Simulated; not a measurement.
MgO: geometry relaxation (part 1 of 2)

- system: MgO (P6₃/mmc, 4 atoms in the cell)
- method: DFT, HSE06, plane waves, PAW, no spin polarisation (unnamed code)

The structure was built on a prototype by a generator. The geometry comes from this level: r2SCAN. Figures and captions count atoms from 1; the log counts them from 0 in places.

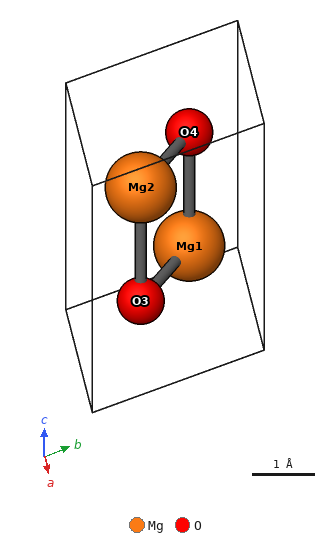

*The starting structure (ball-and-stick view of the cell of the calculation, seen at an oblique angle; atoms are numbered from 1 in the order of the input).*

Near neighbours in the crystal (not all of them lie inside the picture): Mg has 5 O at 2.01 to 2.09 Å; O has 5 Mg at 2.01 to 2.09 Å.

Results in brief:

```tsv
quantity	value
outcome	converged
space group (tolerance 0.01 Å)	P6₃/mmc (194)
electrons treated	32
free energy	−4988.5003 eV
Fermi energy	7.515 eV
gap on the k-point mesh	5.05 eV
pressure	0.00 GPa
final volume	43.98 Å³
largest force (length of the vector) at the end	under 0.001 eV/Å
final cell	a = 3.484 Å, b = 3.484 Å, c = 4.184 Å, α = 90.00°, β = 90.00°, γ = 120.00°
hardware	2 threads of an x86-64 CPU, shared host
wall time	99 s (CPU time 3 min)
peak memory	0.91 GiB
```

The input:
```yaml
crystal:
  lattice:
    - [3.48401978, 0.0, 0.0]
    - [-1.74200989, 3.0172496368, 0.0]
    - [0.0, 0.0, 4.1853204555]
  atoms:
    - { symbol: Mg, position: [0.3333333333, 0.6666666667, 0.25] }
    - { symbol: Mg, position: [0.6666666667, 0.3333333333, 0.75] }
    - { symbol: O, position: [0.6666666667, 0.3333333333, 0.25] }
    - { symbol: O, position: [0.3333333333, 0.6666666667, 0.75] }
kpoints:
  mp_grid: { grid: [6, 6, 4] }
hamiltonian:
  xc: hse06
scf:
  occupations: { method: fermi_dirac, width: 0.02 }
relax:
  f_tol: 0.005
  cell: {}
output:
  write_density: true
  write_potential: true
  elf: true
  volumetric_format: npy
```

Command:
```bash
dft run input.yaml --threads 2 --pin off --max-ram 2211MiB --backend cpu --events-out ev --progress --plain --runs-dir out
```

Log:
```
Engine: dft, x86_64-unknown-linux-gnu
Pseudopotentials: kind: paw
Pseudopotential: Mg, paw, valence charge 10, recommended cutoff 420 eV (normal), Mg.paw
Pseudopotential: O, paw, valence charge 6, recommended cutoff 420 eV (normal), O.paw
Functional definition: HSE06
  parameter a = 0.25
  parameter omega = 0.11/bohr
  exchange = pbe_x - a*pbe_x_sr(omega) + a*exact_x_sr(omega)
  correlation = pbe_c
Crystal: 4 atoms, lattice volume = 43.997 Å³
Basis set: ecut = 420 eV, 823 PW (Γ), exchange–correlation on 48×48×60 points (8 copies of the dense FFT grid, shifted against one another)
Bands: 20, of which v1, the nominal top of the filled ones, is band 16 counted from 1 (15 counted from 0)
Symmetry: 24 space group operations
Space group: P63/mmc (ITA 194), of the structure as read, at distance tolerance 3.5e-5 Å
k-points: 21 of 144
Non-local potential: Mg, projectors of the file, l = 0: 3, l = 1: 2, l = 2: 1
Non-local potential: O, projectors of the file, l = 0: 2, l = 1: 2, l = 2: 1
PAW form: soft (Blöchl's): semilocal exchange-correlation on the pseudo side does not see the compensation charge
PAW frozen core: Mg, regenerated for the run's functional, and the local potential with it (the file was generated under x = pbe(κ = 0.804, μ = 0.2195149727645171), c = pbe(β = 0.06672455060314922))
PAW frozen core: O, regenerated for the run's functional, and the local potential with it (the file was generated under x = pbe(κ = 0.804, μ = 0.2195149727645171), c = pbe(β = 0.06672455060314922))
PAW one-centre angular grid: Mg, 110 points (default); XC on 96 Gauss nodes
PAW one-centre angular grid: O, 110 points (default); XC on 96 Gauss nodes
Initial density: superposition of atomic densities (neutral atoms: chi_scale 0, normalization atom), corrected by the library's trained network
Initial wavefunctions: pseudopotential atomic-orbital guess
Functional: x = pbe(κ = 0.804, μ = 0.2195149727645171), c = pbe(β = 0.06672455060314922), warm-up for x = pbe(κ = 0.804, μ = 0.2195149727645171) + 0.25 (exact − pbe) at short range (hse, ω = 0.20786987370883472 Å⁻¹), c = pbe(β = 0.06672455060314922); HSE06 as pw.x's `hse` composes it (authors' and Libxc's form: `xc: wpbeh`)
SCF iter   1: F=—  HF=-4988.119708 eV  |F-HF|=—  |Δ(HF+E_count)|=         —  Δρ=1.18e-3  dr2=2.72e-4  ethr=1.77e-3  ⟨swp⟩=2.0  Hψ=2704  notcnv=0
preconditioner: auto → none  [insulator: Δε(μ)=3.440 eV  Ē_g=15.027 eV  σ=0.020 eV  W_gap=1.00  n_scr=20 (ndim 8)  ℏωp=22.4 eV  f_vac=0.058  D(μ)=0.00/eV (n_scr^D=0)]
SCF iter   2: F=-4988.119968 eV  HF=-4988.119903 eV  |F-HF|=6.48e-5  |Δ(HF+E_count)|=   1.95e-4  Δρ=5.59e-4  dr2=6.86e-5  ethr=8.49e-7  ⟨swp⟩=4.3  Hψ=1093  notcnv=0  defer=11
SCF 1 stopped early in 2 iterations: F = -4988.119968 eV  dr2 = 6.86e-5
  greatest PAW one-centre occupation: 1.000 electrons in one spin orbital (limit 2), on the Mg atom at site 1 (counted from 0), in its partial waves of l = 0
Initial density: handed on by an earlier stage of this run
Initial wavefunctions: those handed on with the density
Functional: x = pbe(κ = 0.804, μ = 0.2195149727645171) + 0.25 (exact − pbe) at short range (hse, ω = 0.20786987370883472 Å⁻¹), c = pbe(β = 0.06672455060314922); HSE06 as pw.x's `hse` composes it (authors' and Libxc's form: `xc: wpbeh`)
Exchange kernel: α = 0.2500, screened, ω = 0.2079 Å⁻¹, Wigner–Seitz truncation, v(0) = 1043.1506 eV·Å³, q-mesh 6×6×4, nearest image of the exchange supercell L = 16.74 Å, pair-density grid 15×15×20, without the augmentation charges, whose exchange is taken in its separable form by FFT convolution over the k-point mesh (sized by the pseudopotential files, 24×24×30 at the most), smooth part of the exact exchange by density-matrix convolution
Frozen-core exchange: fock
SCF iter   1: F=—  HF=-4988.500547 eV  |F-HF|=—  |Δ(HF+E_count)|=         —  Δρ=7.41e-3  dr2=1.78e-2  ethr=2.14e-6  ⟨swp⟩=6.0  Hψ=1853  notcnv=0
preconditioner: auto → none  [insulator: Δε(μ)=5.042 eV  Ē_g=17.377 eV  σ=0.020 eV  W_gap=1.00  n_scr=20 (ndim 8)  ℏωp=22.4 eV  f_vac=0.058  D(μ)=0.00/eV (n_scr^D=0)]
SCF iter   2: F=—  HF=-4988.494490 eV  |F-HF|=—  |Δ(HF+E_count)|=   6.06e-3  Δρ=4.09e-3  dr2=3.07e-3  ethr=2.14e-6  ⟨swp⟩=4.0  Hψ=1352  notcnv=0
SCF iter   3: F=—  HF=-4988.500726 eV  |F-HF|=—  |Δ(HF+E_count)|=   6.24e-3  Δρ=1.69e-3  dr2=1.52e-3  ethr=2.14e-6  ⟨swp⟩=4.1  Hψ=1139  notcnv=0
iter 4 solved again at ethr=2.40e-8 eV; its pass at ethr=2.14e-6 eV (dr2=7.67e-6 eV) is discarded
SCF iter   4: F=—  HF=-4988.500302 eV  |F-HF|=—  |Δ(HF+E_count)|=   4.24e-4  Δρ=2.03e-4  dr2=1.90e-5  ethr=2.40e-8  ⟨swp⟩=3.0  Hψ=1865  notcnv=0
SCF iter   5: F=—  HF=-4988.500385 eV  |F-HF|=—  |Δ(HF+E_count)|=   8.31e-5  Δρ=2.39e-4  dr2=2.74e-5  ethr=2.40e-8  ⟨swp⟩=4.0  Hψ=1050  notcnv=0
SCF iter   6: F=-4988.500383 eV  HF=-4988.500378 eV  |F-HF|=5.37e-6  |Δ(HF+E_count)|=   6.94e-6  Δρ=3.37e-5  dr2=1.08e-6  ethr=2.40e-8  ⟨swp⟩=4.0  Hψ=1036  notcnv=0
SCF 2 stopped early in 6 iterations: F = -4988.500383 eV  dr2 = 1.08e-6
hybrid outer 1: dexx = +7.401e-3 eV, tail = 7.03e-5 eV
Exchange kernel: α = 0.2500, screened, ω = 0.2079 Å⁻¹, Wigner–Seitz truncation, v(0) = 1043.1506 eV·Å³, q-mesh 6×6×4, nearest image of the exchange supercell L = 16.74 Å, pair-density grid 15×15×20, without the augmentation charges, whose exchange is taken in its separable form by FFT convolution over the k-point mesh (sized by the pseudopotential files, 24×24×30 at the most), smooth part of the exact exchange by density-matrix convolution
Frozen-core exchange: fock
SCF iter   1: F=—  HF=-4988.500296 eV  |F-HF|=—  |Δ(HF+E_count)|=         —  Δρ=5.24e-5  dr2=9.46e-7  ethr=1.10e-6  ⟨swp⟩=4.0  Hψ=922  notcnv=0
preconditioner: auto → none  [insulator: Δε(μ)=5.047 eV  Ē_g=17.351 eV  σ=0.020 eV  W_gap=1.00  n_scr=20 (ndim 8)  ℏωp=22.4 eV  f_vac=0.073  D(μ)=0.00/eV (n_scr^D=0)]
SCF iter   2: F=—  HF=-4988.500296 eV  |F-HF|=—  |Δ(HF+E_count)|=   1.63e-7  Δρ=2.10e-5  dr2=1.44e-7  ethr=2.72e-9  ⟨swp⟩=4.0  Hψ=1251  notcnv=0
SCF iter   3: F=—  HF=-4988.500297 eV  |F-HF|=—  |Δ(HF+E_count)|=   3.35e-7  Δρ=1.11e-5  dr2=4.09e-8  ethr=2.84e-10  ⟨swp⟩=3.0  Hψ=1087  notcnv=0
SCF iter   4: F=—  HF=-4988.500297 eV  |F-HF|=—  |Δ(HF+E_count)|=   7.23e-9  Δρ=2.45e-6  dr2=2.08e-9  ethr=1.12e-10  ⟨swp⟩=3.0  Hψ=918  notcnv=0
SCF iter   5: F=-4988.500297 eV  HF=-4988.500297 eV  |F-HF|=1.83e-10  |Δ(HF+E_count)|=  3.00e-11  Δρ=5.98e-7  dr2=3.87e-10  ethr=5.62e-12  ⟨swp⟩=3.0  Hψ=913  notcnv=0
SCF 3 stopped early in 5 iterations: F = -4988.500297 eV  dr2 = 3.87e-10
hybrid outer 2: dexx = +2.990e-7 eV, tail = 2.21e-8 eV, Δε = 1.95e-3 eV (about 7.03e-5 eV left of the loop's levels)
Exchange kernel: α = 0.2500, screened, ω = 0.2079 Å⁻¹, Wigner–Seitz truncation, v(0) = 1043.1506 eV·Å³, q-mesh 6×6×4, nearest image of the exchange supercell L = 16.74 Å, pair-density grid 15×15×20, without the augmentation charges, whose exchange is taken in its separable form by FFT convolution over the k-point mesh (sized by the pseudopotential files, 24×24×30 at the most), smooth part of the exact exchange by density-matrix convolution
Frozen-core exchange: fock
SCF iter   1: F=—  HF=-4988.500297 eV  |F-HF|=—  |Δ(HF+E_count)|=         —  Δρ=2.23e-6  dr2=1.23e-9  ethr=3.45e-10  ⟨swp⟩=6.4  Hψ=1076  notcnv=0
preconditioner: auto → none  [insulator: Δε(μ)=5.046 eV  Ē_g=17.351 eV  σ=0.020 eV  W_gap=1.00  n_scr=20 (ndim 8)  ℏωp=22.4 eV  f_vac=0.073  D(μ)=0.00/eV (n_scr^D=0)]
SCF iter   2: F=-4988.500297 eV  HF=-4988.500297 eV  |F-HF|=1.82e-11  |Δ(HF+E_count)|=  3.44e-10  Δρ=3.89e-7  dr2=3.41e-11  ethr=3.59e-12  ⟨swp⟩=3.5  Hψ=1023  notcnv=0
SCF 4 converged in 2 iterations: F = -4988.500297 eV  dr2 = 3.41e-11
  Residual-converged pass: ⟨swp⟩=3.5  Hψ=1097  notcnv=0  max |occ|·‖R‖ = 1.3e-7 eV (tolerance 1.3e-7 eV)  dr2=3.34e-11  dr2_onsite=3.07e-12  max |Δocc| = 0.0e0
hybrid outer 3: dexx = +6.861e-11 eV, tail = 7.78e-11 eV, Δε = 2.20e-5 eV (about 3.75e-6 eV left of the loop's levels)
relax step   1: F+E_penalty+E_count = -4988.50029662 eV  Δ(F+E_penalty+E_count) = +0.000e0 eV  max|allowed force component| = 1.804e-16 eV/Å  Δτ_max = 0.0000 Å  P = -0.046 GPa  Ω = 43.997 Å³  (15 SCF iters, accepted)
Crystal: 4 atoms, lattice volume = 43.991 Å³
Exchange kernel: α = 0.2500, screened, ω = 0.2079 Å⁻¹, Wigner–Seitz truncation, v(0) = 1043.1479 eV·Å³, q-mesh 6×6×4, nearest image of the exchange supercell L = 16.74 Å, pair-density grid 15×15×20, without the augmentation charges, whose exchange is taken in its separable form by FFT convolution over the k-point mesh (sized by the pseudopotential files, 24×24×30 at the most), smooth part of the exact exchange by density-matrix convolution
Frozen-core exchange: fock
iter 1 solved again at ethr=1.07e-8 eV; its pass at ethr=1.00e-1 eV (dr2=3.43e-6 eV) is discarded
SCF iter   1: F=—  HF=-4988.500306 eV  |F-HF|=—  |Δ(HF+E_count)|=         —  Δρ=4.05e-5  dr2=5.58e-7  ethr=1.07e-8  ⟨swp⟩=4.6  Hψ=2054  notcnv=0
preconditioner: auto → none  [insulator: Δε(μ)=5.048 eV  Ē_g=17.352 eV  σ=0.020 eV  W_gap=1.00  n_scr=20 (ndim 8)  ℏωp=22.4 eV  f_vac=0.073  D(μ)=0.00/eV (n_scr^D=0)]
SCF iter   2: F=—  HF=-4988.500306 eV  |F-HF|=—  |Δ(HF+E_count)|=   2.36e-7  Δρ=1.38e-5  dr2=5.28e-7  ethr=1.59e-9  ⟨swp⟩=3.0  Hψ=926  notcnv=0
SCF iter   3: F=—  HF=-4988.500314 eV  |F-HF|=—  |Δ(HF+E_count)|=   8.12e-6  Δρ=2.54e-5  dr2=1.44e-7  ethr=1.80e-10  ⟨swp⟩=4.0  Hψ=1359  notcnv=0
iter 4 solved again at ethr=1.67e-11 eV; its pass at ethr=1.80e-10 eV (dr2=5.35e-9 eV) is discarded
SCF iter   4: F=-4988.500314 eV  HF=-4988.500314 eV  |F-HF|=3.82e-9  |Δ(HF+E_count)|=   9.02e-8  Δρ=4.76e-6  dr2=7.28e-9  ethr=1.67e-11  ⟨swp⟩=2.0  Hψ=1850  notcnv=0
SCF 5 stopped early in 4 iterations: F = -4988.500314 eV  dr2 = 7.28e-9
hybrid outer 1: dexx = +8.290e-6 eV, tail = 4.22e-8 eV
Exchange kernel: α = 0.2500, screened, ω = 0.2079 Å⁻¹, Wigner–Seitz truncation, v(0) = 1043.1479 eV·Å³, q-mesh 6×6×4, nearest image of the exchange supercell L = 16.74 Å, pair-density grid 15×15×20, without the augmentation charges, whose exchange is taken in its separable form by FFT convolution over the k-point mesh (sized by the pseudopotential files, 24×24×30 at the most), smooth part of the exact exchange by density-matrix convolution
Frozen-core exchange: fock
SCF iter   1: F=—  HF=-4988.500314 eV  |F-HF|=—  |Δ(HF+E_count)|=         —  Δρ=2.23e-6  dr2=9.69e-10  ethr=6.59e-10  ⟨swp⟩=5.0  Hψ=970  notcnv=0
preconditioner: auto → none  [insulator: Δε(μ)=5.047 eV  Ē_g=17.352 eV  σ=0.020 eV  W_gap=1.00  n_scr=20 (ndim 8)  ℏωp=22.4 eV  f_vac=0.073  D(μ)=0.00/eV (n_scr^D=0)]
SCF iter   2: F=—  HF=-4988.500314 eV  |F-HF|=—  |Δ(HF+E_count)|=  6.60e-10  Δρ=6.22e-7  dr2=1.27e-10  ethr=2.88e-12  ⟨swp⟩=4.0  Hψ=1209  notcnv=0
SCF iter   3: F=—  HF=-4988.500314 eV  |F-HF|=—  |Δ(HF+E_count)|=  9.09e-13  Δρ=4.52e-7  dr2=4.53e-11  ethr=1.00e-12  ⟨swp⟩=3.0  Hψ=924  notcnv=0
SCF iter   4: F=-4988.500314 eV  HF=-4988.500314 eV  |F-HF|=2.27e-11  |Δ(HF+E_count)|=  3.18e-11  Δρ=2.51e-7  dr2=2.37e-11  ethr=1.00e-12  ⟨swp⟩=2.0  Hψ=756  notcnv=0
SCF 6 converged in 4 iterations: F = -4988.500314 eV  dr2 = 2.37e-11
  Residual-converged pass: ⟨swp⟩=2.9  Hψ=927  notcnv=0  max |occ|·‖R‖ = 1.3e-7 eV (tolerance 1.3e-7 eV)  dr2=2.34e-11  dr2_onsite=1.61e-11  max |Δocc| = 0.0e0
hybrid outer 2: dexx = +1.775e-10 eV, tail = 1.45e-10 eV, Δε = 9.56e-5 eV (about 9.40e-6 eV left of the loop's levels)
relax step   2: F+E_penalty+E_count = -4988.50031362 eV  Δ(F+E_penalty+E_count) = -1.699e-5 eV  max|allowed force component| = 1.620e-16 eV/Å  Δτ_max = 0.0000 Å  P = -0.026 GPa  Ω = 43.991 Å³  energy of the carried Pulay correction = +1.426e-5 eV  (8 SCF iters, accepted)
Crystal: 4 atoms, lattice volume = 43.982 Å³
Exchange kernel: α = 0.2500, screened, ω = 0.2079 Å⁻¹, Wigner–Seitz truncation, v(0) = 1043.1419 eV·Å³, q-mesh 6×6×4, nearest image of the exchange supercell L = 16.73 Å, pair-density grid 15×15×20, without the augmentation charges, whose exchange is taken in its separable form by FFT convolution over the k-point mesh (sized by the pseudopotential files, 24×24×30 at the most), smooth part of the exact exchange by density-matrix convolution
Frozen-core exchange: fock
iter 1 solved again at ethr=3.45e-8 eV; its pass at ethr=1.00e-1 eV (dr2=1.10e-5 eV) is discarded
SCF iter   1: F=—  HF=-4988.500313 eV  |F-HF|=—  |Δ(HF+E_count)|=         —  Δρ=5.87e-5  dr2=1.12e-6  ethr=3.45e-8  ⟨swp⟩=4.3  Hψ=2057  notcnv=0
preconditioner: auto → none  [insulator: Δε(μ)=5.050 eV  Ē_g=17.355 eV  σ=0.020 eV  W_gap=1.00  n_scr=20 (ndim 8)  ℏωp=22.4 eV  f_vac=0.073  D(μ)=0.00/eV (n_scr^D=0)]
SCF iter   2: F=—  HF=-4988.500312 eV  |F-HF|=—  |Δ(HF+E_count)|=   4.64e-7  Δρ=2.12e-5  dr2=1.33e-6  ethr=3.19e-9  ⟨swp⟩=3.3  Hψ=931  notcnv=0
SCF iter   3: F=—  HF=-4988.500336 eV  |F-HF|=—  |Δ(HF+E_count)|=   2.40e-5  Δρ=3.69e-5  dr2=3.26e-7  ethr=3.94e-10  ⟨swp⟩=4.0  Hψ=1334  notcnv=0
SCF iter   4: F=—  HF=-4988.500336 eV  |F-HF|=—  |Δ(HF+E_count)|=   1.88e-7  Δρ=1.01e-5  dr2=3.45e-8  ethr=3.94e-10  ⟨swp⟩=3.0  Hψ=1094  notcnv=0
iter 5 solved again at ethr=5.29e-12 eV; its pass at ethr=9.66e-11 eV (dr2=1.69e-9 eV) is discarded
SCF iter   5: F=-4988.500336 eV  HF=-4988.500336 eV  |F-HF|=1.47e-9  |Δ(HF+E_count)|=   1.57e-8  Δρ=2.21e-6  dr2=5.35e-9  ethr=5.29e-12  ⟨swp⟩=2.8  Hψ=1686  notcnv=0
SCF 7 stopped early in 5 iterations: F = -4988.500336 eV  dr2 = 5.35e-9
hybrid outer 1: dexx = +2.497e-5 eV, tail = 1.14e-7 eV
Exchange kernel: α = 0.2500, screened, ω = 0.2079 Å⁻¹, Wigner–Seitz truncation, v(0) = 1043.1419 eV·Å³, q-mesh 6×6×4, nearest image of the exchange supercell L = 16.73 Å, pair-density grid 15×15×20, without the augmentation charges, whose exchange is taken in its separable form by FFT convolution over the k-point mesh (sized by the pseudopotential files, 24×24×30 at the most), smooth part of the exact exchange by density-matrix convolution
Frozen-core exchange: fock
```
